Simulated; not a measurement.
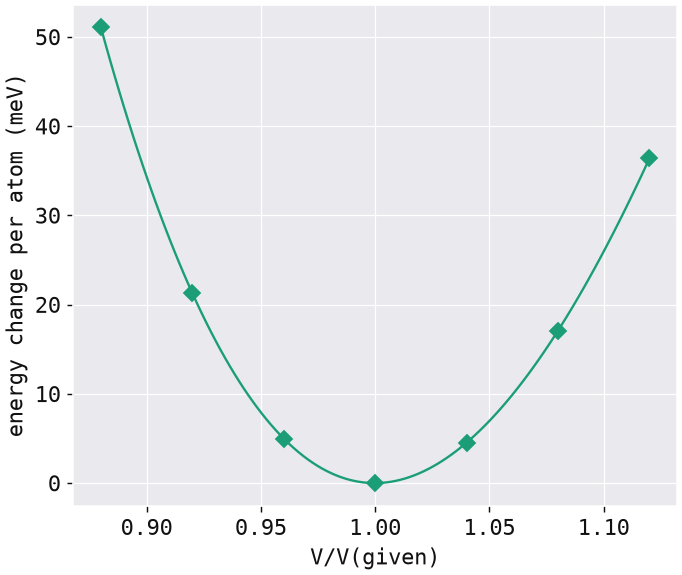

The plot gives the computed energy change per atom against V/V(given).

How it was computed, with an electronic-structure code: plane-wave DFT, scalar-relativistic PAW made under PBE with cores redone for the functional, no dispersion; the given relaxed cell is scaled uniformly, energy at zero smearing counts from the unscaled cell, pressure at the given Fermi-Dirac smearing is positive in compression. Level: LDA, no spin polarisation.

**For which of these solids was it computed?**
A. Cr, Pm-3m (No. 221), 11.9 Å³/atom
B. Se, P6/mmm (No. 191), 19.4 Å³/atom
C. Be, P6/mmm (No. 191), 7.7 Å³/atom

C, Be: energy change per atom from 0.00 meV to 51.06 meV, V0 7.681 Å³/atom, B0 124 GPa. The others give: Se, energy change per atom from 0.00 meV to 92.15 meV, V0 19.37 Å³/atom, B0 87 GPa; Cr, energy change per atom from 0 meV to 148 meV, V0 11.89 Å³/atom, B0 221 GPa.

For Cr, limits of the calculation: held non-magnetic: a magnetic state may lie lower.

Run times: 21 timed runs behind this needed 0.69 to 4.5 s of wall time each (median 1.2 s), on 2 threads of various AMD EPYC and Intel Xeon processors. The hosts were shared with other jobs. The program was a development build.
